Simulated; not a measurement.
InGaN2: geometry relaxation (part 1 of 2)

- system: InGaN2 (R3m, 4 atoms in the cell)
- method: DFT PBE, scalar-relativistic, plane waves, PAW, no spin polarisation

The structure was made by a generator, so it may or may not be a known phase.

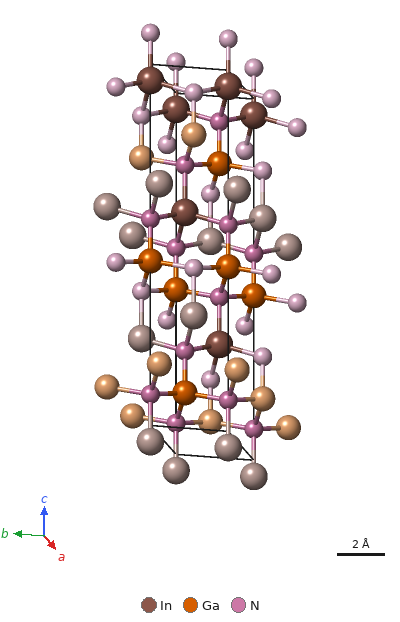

*The structure as given in the input (ball-and-stick view of the cell 3 times as large as that of the calculation, set on its symmetry axes, seen at an oblique angle; neighbours outside the cell are drawn fainter).*

Near neighbours in the crystal (not all of them lie inside the picture): In has 4 N at 2.13 to 2.19 Å; Ga has 4 N at 1.94 to 2.05 Å; N has 1 Ga at 1.94 Å and 3 In at 2.13 Å; N has 3 Ga at 2.05 Å and 1 In at 2.19 Å.

### Summary

| quantity | value |
| --- | --- |
| outcome | converged |
| space group (tolerance 0.01 Å) | R3m (160) |
| electrons treated | 36 |
| free energy | −10149.2175 eV |
| Fermi energy | 9.288 eV |
| gap on the k-point mesh | 0.11 eV |
| pressure | 0.00 GPa |
| final volume | 55.56 Å³ |
| largest force (length of the vector) at the end | 0.003 eV/Å |
| final cell | a = 5.910 Å, b = 5.910 Å, c = 5.910 Å, α = 33.35°, β = 33.35°, γ = 33.35° |
| hardware | 1 thread of Arm Neoverse V2, 24 GiB of memory available, shared host |
| wall time | 97 s |
| peak memory | 0.54 GiB |

### Input
```yaml
crystal:
  lattice:
    - [1.695239493, 0.9787469776, 5.5733738794]
    - [-1.695239493, 0.9787469776, 5.5733738794]
    - [0.0, -1.9574939553, 5.5733738794]
  atoms:
    - { symbol: In, position: [0.0448278747, 0.0448278747, 0.0448278747] }
    - { symbol: Ga, position: [0.5443250375, 0.5443250375, 0.5443250375] }
    - { symbol: "N", position: [0.4281466419, 0.4281466419, 0.4281466419] }
    - { symbol: "N", position: [0.9137565962, 0.9137565962, 0.9137565962] }
basis:
  ecutwfc: 420
kpoints:
  mp_grid: { grid: [12, 12, 12] }
hamiltonian:
  xc: pbe
scf:
  occupations: { method: gaussian, width: 0.01 }
output:
  forces: true
  stress: true
  eigenvalues: true
  write_density: true
  write_potential: true
  elf: true
  volumetric_format: npy
relax:
  adjacent_minimum: "off"
  f_tol: 0.01
  max_steps: 80
  cell: { stress_tol: 0.05 }
```

Command:
```bash
dft run input.yaml --threads 1 --pin off --max-ram 2560MiB --backend cpu --events-out ev --progress --plain --runs-dir out
```

### Output
```
basis.fft_grid_basis auto: the FFT boxes are laid along the combinations [[1, -1, 0], [0, 1, 0], [0, -1, 1]] of the cell's own vectors, 3.390, 5.907 and 3.390 Å long. The dense box has 24×40×24 points. Along the cell's own vectors, as sized, it would have 40×40×40, 2.78 times as many. Of the 6 symmetry operations that the crystal satisfies within crystal.symmetry.tolerance (time reversal apart; of a slab, those that keep its plane) the dense box along the cell's own vectors carries 6, and the one as laid loses 4 of those. basis.fft_grid_basis: typed keeps the cell's own vectors: state it where this run's energies or levels are differenced outside the engine with another run's, or held beside a run that keeps those vectors. Those combinations have planes normal to reciprocal vector 3, as the cell's own vectors have. Each planar average written beside output.write_density, output.write_potential has a row for each plane of the box: 24. The volumetric files lie along those combinations, not along the cell's own vectors: a cube or XSF file states them, and fields.json those of NumPy files.
Engine: dft, aarch64-unknown-linux-gnu
Pseudopotentials: kind: paw
Pseudopotential: In, paw, valence charge 13, recommended cutoff 420 eV (normal), In.paw
Pseudopotential: Ga, paw, valence charge 13, recommended cutoff 420 eV (normal), Ga.paw
Pseudopotential: N, paw, valence charge 5, recommended cutoff 420 eV (normal), N.paw
Functional definition: PBE
  parameter kappa = 0.804
  parameter beta = 0.06672455060314922
  exchange = pbe_x(kappa = kappa, mu = beta*pi^2/3)
  correlation = pbe_c(beta = beta)
Crystal: 4 atoms, lattice volume = 55.484 Å³
Basis set: ecut = 420 eV, 1081 PW (Γ), FFT grids on a1−a2, a2, −a2+a3, exchange–correlation on 48×80×48 points (8 copies of the dense FFT grid, shifted against one another)
Bands: 22, of which v1, the nominal top of the filled ones, is band 18 counted from 1 (17 counted from 0)
Symmetry: 6 space group operations
Space group: R3m (ITA 160), of the structure as read, at distance tolerance 3.8e-5 Å
k-points: 189 of 1728 (time reversal used)
Non-local potential: In, projectors of the file, l = 0: 2, l = 1: 2, l = 2: 2, l = 3: 2
Non-local potential: Ga, projectors of the file, l = 0: 2, l = 1: 2, l = 2: 3, l = 3: 1
Non-local potential: N, projectors of the file, l = 0: 2, l = 1: 2, l = 2: 1
PAW form: soft (Blöchl's): semilocal exchange-correlation on the pseudo side does not see the compensation charge
PAW one-centre angular grid: In, 590 points (default); XC on 64 Gauss nodes
PAW one-centre angular grid: Ga, 590 points (default); XC on 64 Gauss nodes
PAW one-centre angular grid: N, 110 points (default); XC on 64 Gauss nodes
Initial density: superposition of atomic densities (neutral atoms: chi_scale 0, normalization atom), corrected by the library's trained network
Initial wavefunctions: pseudopotential atomic-orbital guess
Functional: x = pbe(κ = 0.804, μ = 0.2195149727645171), c = pbe(β = 0.06672455060314922)
SCF iter   1: F=—  HF=-10149.217994 eV  |F-HF|=—  |Δ(HF+E_count)|=         —  Δρ=2.86e-3  dr2=6.02e-3  ethr=1.77e-3  ⟨swp⟩=5.8  Hψ=18341  notcnv=0
preconditioner: auto → none  [insulator: Δε(μ)=0.129 eV  Ē_g=15.343 eV  σ=0.010 eV  W_gap=1.00  n_scr=16 (ndim 8)  ℏωp=29.9 eV  f_vac=0.004  D(μ)=0.00/eV (n_scr^D=0)  ε∞_Penn≈4.8]
SCF iter   2: F=—  HF=-10149.217439 eV  |F-HF|=—  |Δ(HF+E_count)|=   5.55e-4  Δρ=8.42e-4  dr2=6.11e-4  ethr=1.67e-5  ⟨swp⟩=2.0  Hψ=7406  notcnv=0
SCF iter   3: F=—  HF=-10149.217443 eV  |F-HF|=—  |Δ(HF+E_count)|=   3.94e-6  Δρ=3.09e-4  dr2=8.99e-5  ethr=1.70e-6  ⟨swp⟩=2.2  Hψ=7055  notcnv=0
SCF iter   4: F=—  HF=-10149.217426 eV  |F-HF|=—  |Δ(HF+E_count)|=   1.69e-5  Δρ=1.21e-4  dr2=3.75e-6  ethr=2.50e-7  ⟨swp⟩=2.0  Hψ=6258  notcnv=0
SCF iter   5: F=—  HF=-10149.217430 eV  |F-HF|=—  |Δ(HF+E_count)|=   3.66e-6  Δρ=2.08e-5  dr2=9.06e-8  ethr=1.04e-8  ⟨swp⟩=2.7  Hψ=7485  notcnv=0
SCF iter   6: F=-10149.217430 eV  HF=-10149.217430 eV  |F-HF|=1.38e-8  |Δ(HF+E_count)|=   1.60e-7  Δρ=8.37e-6  dr2=1.99e-8  ethr=2.52e-10  ⟨swp⟩=9.0  Hψ=30748  notcnv=0
SCF 1 converged in 6 iterations: F = -10149.217430 eV  dr2 = 1.99e-8
  greatest PAW one-centre occupation: 0.995 electrons in one spin orbital (limit 2), on the Ga atom at site 1 (counted from 0), in its partial waves of l = 2
relax step   1: F+E_penalty+E_count = -10149.21742967 eV  Δ(F+E_penalty+E_count) = +0.000e0 eV  max|allowed force component| = 1.457e-2 eV/Å  Δτ_max = 0.0000 Å  P = +0.200 GPa  Ω = 55.484 Å³  (6 SCF iters, dr2 threshold 1.00e-7 eV, accepted)
Crystal: 4 atoms, lattice volume = 55.551 Å³
Initial density: handed on by an earlier stage of this run
Initial wavefunctions: those handed on with the density
iter 1 solved again at ethr=7.80e-8 eV; its pass at ethr=3.10e-3 eV (dr2=2.81e-5 eV) is discarded
SCF iter   1: F=—  HF=-10149.217326 eV  |F-HF|=—  |Δ(HF+E_count)|=         —  Δρ=2.23e-4  dr2=2.86e-5  ethr=7.80e-8  ⟨swp⟩=2.2  Hψ=21844  notcnv=0
preconditioner: auto → none  [insulator: Δε(μ)=0.106 eV  Ē_g=15.334 eV  σ=0.010 eV  W_gap=1.00  n_scr=16 (ndim 8)  ℏωp=29.9 eV  f_vac=0.004  D(μ)=0.00/eV (n_scr^D=0)  ε∞_Penn≈4.8]
SCF iter   2: F=—  HF=-10149.217312 eV  |F-HF|=—  |Δ(HF+E_count)|=   1.47e-5  Δρ=6.16e-5  dr2=1.69e-6  ethr=7.80e-8  ⟨swp⟩=2.0  Hψ=5225  notcnv=0
iter 3 did not close the SCF: its close was put off for the readings that it lacked (scf_convergence_deferred on its scf_iter line)
SCF iter   3: F=-10149.217312 eV  HF=-10149.217312 eV  |F-HF|=1.68e-8  |Δ(HF+E_count)|=   2.14e-7  Δρ=1.58e-5  dr2=6.67e-8  ethr=4.70e-9  ⟨swp⟩=2.0  Hψ=5255  notcnv=0
iter 4 did not close the SCF: its close was put off for the readings that it lacked (scf_convergence_deferred on its scf_iter line)
SCF iter   4: F=-10149.217312 eV  HF=-10149.217312 eV  |F-HF|=1.78e-8  |Δ(HF+E_count)|=   3.28e-8  Δρ=4.36e-6  dr2=2.26e-8  ethr=1.85e-10  ⟨swp⟩=2.0  Hψ=7149  notcnv=0
iter 5 did not close the SCF: its close was put off for the readings that it lacked (scf_convergence_deferred on its scf_iter line)
SCF iter   5: F=-10149.217312 eV  HF=-10149.217312 eV  |F-HF|=4.37e-11  |Δ(HF+E_count)|=   4.79e-9  Δρ=1.10e-6  dr2=5.28e-10  ethr=6.29e-11  ⟨swp⟩=2.0  Hψ=6310  notcnv=0
SCF iter   6: F=-10149.217312 eV  HF=-10149.217312 eV  |F-HF|=3.64e-12  |Δ(HF+E_count)|=  2.29e-10  Δρ=3.84e-7  dr2=6.01e-11  ethr=1.47e-12  ⟨swp⟩=4.0  Hψ=21471  notcnv=0
SCF 2 converged in 6 iterations: F = -10149.217312 eV  dr2 = 6.01e-11
relax step   2: F+E_penalty+E_count = -10149.21731158 eV  Δ(F+E_penalty+E_count) = +1.181e-4 eV  max|allowed force component| = 6.928e-3 eV/Å  Δτ_max = 0.0008 Å  P = +0.029 GPa  Ω = 55.551 Å³  energy of the carried Pulay correction = -1.712e-4 eV  (6 SCF iters, dr2 threshold 1.01e-7 eV, accepted)
Crystal: 4 atoms, lattice volume = 55.565 Å³
iter 1 solved again at ethr=3.12e-9 eV; its pass at ethr=3.10e-3 eV (dr2=1.12e-6 eV) is discarded
SCF iter   1: F=—  HF=-10149.217288 eV  |F-HF|=—  |Δ(HF+E_count)|=         —  Δρ=4.82e-5  dr2=1.23e-6  ethr=3.12e-9  ⟨swp⟩=2.0  Hψ=22473  notcnv=0
preconditioner: auto → none  [insulator: Δε(μ)=0.108 eV  Ē_g=15.332 eV  σ=0.010 eV  W_gap=1.00  n_scr=16 (ndim 8)  ℏωp=29.9 eV  f_vac=0.004  D(μ)=0.00/eV (n_scr^D=0)  ε∞_Penn≈4.8]
SCF iter   2: F=—  HF=-10149.217280 eV  |F-HF|=—  |Δ(HF+E_count)|=   8.00e-6  Δρ=1.49e-5  dr2=8.61e-8  ethr=3.12e-9  ⟨swp⟩=2.0  Hψ=5350  notcnv=0
SCF iter   3: F=—  HF=-10149.217280 eV  |F-HF|=—  |Δ(HF+E_count)|=   9.29e-9  Δρ=4.46e-6  dr2=1.08e-8  ethr=2.39e-10  ⟨swp⟩=3.0  Hψ=7556  notcnv=0
iter 4 did not close the SCF: its close was put off for the readings that it lacked (scf_convergence_deferred on its scf_iter line)
SCF iter   4: F=-10149.217280 eV  HF=-10149.217280 eV  |F-HF|=3.24e-10  |Δ(HF+E_count)|=   1.62e-9  Δρ=1.59e-6  dr2=1.18e-9  ethr=3.00e-11  ⟨swp⟩=2.0  Hψ=7368  notcnv=0
iter 5 did not close the SCF: its close was put off for the readings that it lacked (scf_convergence_deferred on its scf_iter line)
SCF iter   5: F=-10149.217280 eV  HF=-10149.217280 eV  |F-HF|=1.27e-11  |Δ(HF+E_count)|=  1.46e-10  Δρ=3.13e-7  dr2=2.69e-11  ethr=3.27e-12  ⟨swp⟩=3.0  Hψ=7560  notcnv=0
SCF iter   6: F=-10149.217280 eV  HF=-10149.217280 eV  |F-HF|=7.28e-12  |Δ(HF+E_count)|=  2.73e-11  Δρ=9.95e-8  dr2=5.49e-12  ethr=1.00e-12  ⟨swp⟩=4.4  Hψ=20431  notcnv=0
SCF 3 converged in 6 iterations: F = -10149.217280 eV  dr2 = 5.49e-12
relax step   3: F+E_penalty+E_count = -10149.21728033 eV  Δ(F+E_penalty+E_count) = +3.126e-5 eV  max|allowed force component| = 2.954e-3 eV/Å  Δτ_max = 0.0002 Å  P = -0.005 GPa  Ω = 55.565 Å³  energy of the carried Pulay correction = -2.072e-4 eV  (6 SCF iters, accepted)
Initial wavefunctions: pseudopotential atomic-orbital guess (no wavefunctions were taken with the density)
iter 1 solved again at ethr=2.46e-8 eV; its pass at ethr=3.10e-3 eV (dr2=8.87e-6 eV) is discarded
SCF iter   1: F=—  HF=-10149.217447 eV  |F-HF|=—  |Δ(HF+E_count)|=         —  Δρ=7.32e-5  dr2=6.54e-8  ethr=2.46e-8  ⟨swp⟩=3.6  Hψ=31325  notcnv=0
SCF iter   2: F=—  HF=-10149.217469 eV  |F-HF|=—  |Δ(HF+E_count)|=   2.19e-5  Δρ=3.67e-5  dr2=1.66e-8  ethr=1.82e-10  ⟨swp⟩=2.0  Hψ=7379  notcnv=0
SCF iter   3: F=—  HF=-10149.217479 eV  |F-HF|=—  |Δ(HF+E_count)|=   9.80e-6  Δρ=2.46e-6  dr2=1.33e-9  ethr=4.61e-11  ⟨swp⟩=2.0  Hψ=7031  notcnv=0
iter 4 did not close the SCF: its close was put off for the readings that it lacked (scf_convergence_deferred on its scf_iter line)
SCF iter   4: F=-10149.217479 eV  HF=-10149.217479 eV  |F-HF|=4.62e-10  |Δ(HF+E_count)|=   2.42e-8  Δρ=4.11e-7  dr2=3.23e-11  ethr=3.69e-12  ⟨swp⟩=2.0  Hψ=7527  notcnv=0
iter 5 did not close the SCF: its close was put off for the readings that it lacked (scf_convergence_deferred on its scf_iter line)
SCF iter   5: F=-10149.217479 eV  HF=-10149.217479 eV  |F-HF|=3.46e-11  |Δ(HF+E_count)|=  4.38e-10  Δρ=1.60e-7  dr2=4.39e-12  ethr=1.00e-12  ⟨swp⟩=1.0  Hψ=4158  notcnv=0
iter 6 did not close the SCF: its close was put off for the readings that it lacked (scf_convergence_deferred on its scf_iter line)
SCF iter   6: F=-10149.217479 eV  HF=-10149.217479 eV  |F-HF|=1.82e-12  |Δ(HF+E_count)|=  3.46e-11  Δρ=4.71e-8  dr2=6.33e-13  ethr=1.00e-12  ⟨swp⟩=1.0  Hψ=4158  notcnv=0
iter 7 did not close the SCF: its close was put off for the readings that it lacked (scf_convergence_deferred on its scf_iter line)
SCF iter   7: F=-10149.217479 eV  HF=-10149.217479 eV  |F-HF|=0.00e0  |Δ(HF+E_count)|=  3.64e-12  Δρ=1.26e-8  dr2=4.23e-14  ethr=1.00e-12  ⟨swp⟩=1.0  Hψ=4158  notcnv=0
SCF iter   8: F=-10149.217479 eV  HF=-10149.217479 eV  |F-HF|=0.00e0  |Δ(HF+E_count)|=    0.00e0  Δρ=2.83e-9  dr2=2.32e-15  ethr=1.00e-12  ⟨swp⟩=3.0  Hψ=13657  notcnv=0
SCF 4 converged in 8 iterations: F = -10149.217479 eV  dr2 = 2.32e-15
relax step   4: F+E_penalty+E_count = -10149.21747854 eV  Δ(F+E_penalty+E_count) = -1.982e-4 eV  max|allowed force component| = 2.938e-3 eV/Å  Δτ_max = 0.0000 Å  P = -0.000 GPa  Ω = 55.565 Å³  stress off target by 3.46e-3 GPa  SCF on the basis re-selected at this cell (its energy is not comparable with the rows above)  (8 SCF iters)
```

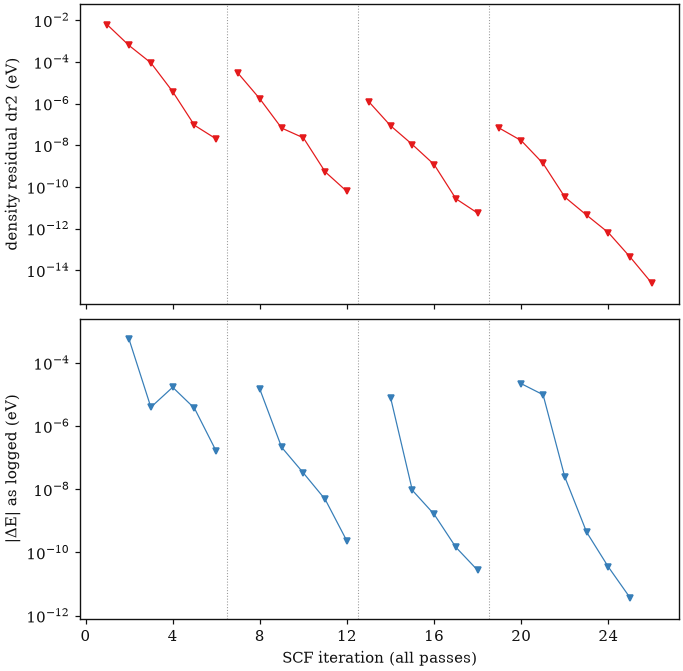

*Convergence of the self-consistent field: density residual dr2 and size of the energy change against the SCF iteration. The dotted lines part the SCF passes of the relaxation: geometry steps, rejected trials and re-solves on a re-selected basis.*

The passes take 6, 6, 6 and 8 iterations.
